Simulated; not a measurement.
System: Ir3O.

Input

```
crystal:
  lattice:
    - [-2.4764542149, 2.4764542149, 2.4764542149]
    - [2.4764542149, -2.4764542149, 2.4764542149]
    - [2.4764542149, 2.4764542149, -2.4764542149]
  atoms:
    - { symbol: Ir, position: [0.0, 0.5, 0.5] }
    - { symbol: Ir, position: [0.5, 0.0, 0.5] }
    - { symbol: Ir, position: [0.5, 0.5, 0.0] }
    - { symbol: O, position: [0.0, 0.0, 0.0] }
basis:
  ecutwfc: 420
kpoints:
  mp_grid: { grid: [14, 14, 14] }
hamiltonian:
  xc: pbe
scf:
  occupations: { method: gaussian, width: 0.1 }
output:
  forces: true
  stress: true
  eigenvalues: true
  write_density: true
  write_potential: true
  elf: true
  volumetric_format: npy
relax:
  adjacent_minimum: "off"
  f_tol: 0.01
  max_steps: 80
  cell: { stress_tol: 0.05 }
```

Launched as:

```sh
dft run input.yaml --threads 1 --pin off --max-ram 2560MiB --backend cpu --events-out ev --progress --plain --runs-dir out
```

Below, planes, directions and counts refer to the conventional cell (a = 4.95 Å, b = 4.95 Å, c = 4.95 Å, α = 90.00°, β = 90.00°, γ = 90.00°).

The fields are those of the relaxed geometry.

Space group Im-3m; a structure generated by program, which may or may not match a known phase; computed without spin polarisation.

Theory: DFT PBE, scalar-relativistic, plane waves, PAW.

**Predict the valence pseudo-density and electron localisation function between the atoms.**

Ir–Ir (2.47 Å): ρ is about 0.67 e/Å³ halfway; the ELF is about 0.35 at the midpoint.
Ir–O (2.47 Å): ρ is about 0.34 e/Å³ halfway; the ELF is about 0.15 at the midpoint; no shared electron pair shows on this line.

**Does the calculation make it a metal, or give it a gap?**

It has no gap at the Fermi level in this calculation; for some compounds with open d or f shells that is a failure of the functional, or of the magnetic order tried, and not a property.

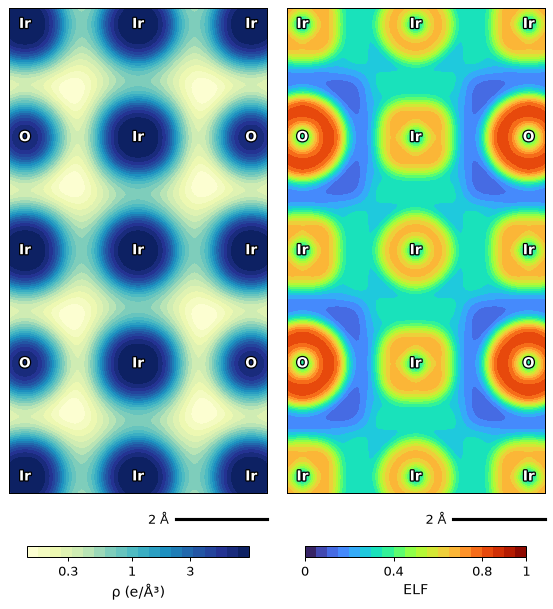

Computed valence pseudo-density and electron localisation function on the (100) plane of the conventional cell, in this order. 

Time and hardware: the PBE cell relaxation behind this (4 atoms in its input) took 39 s of wall time on one thread of Arm Neoverse V1, with a peak memory of 0.44 GiB. The host was shared with other jobs. The program was a development build.
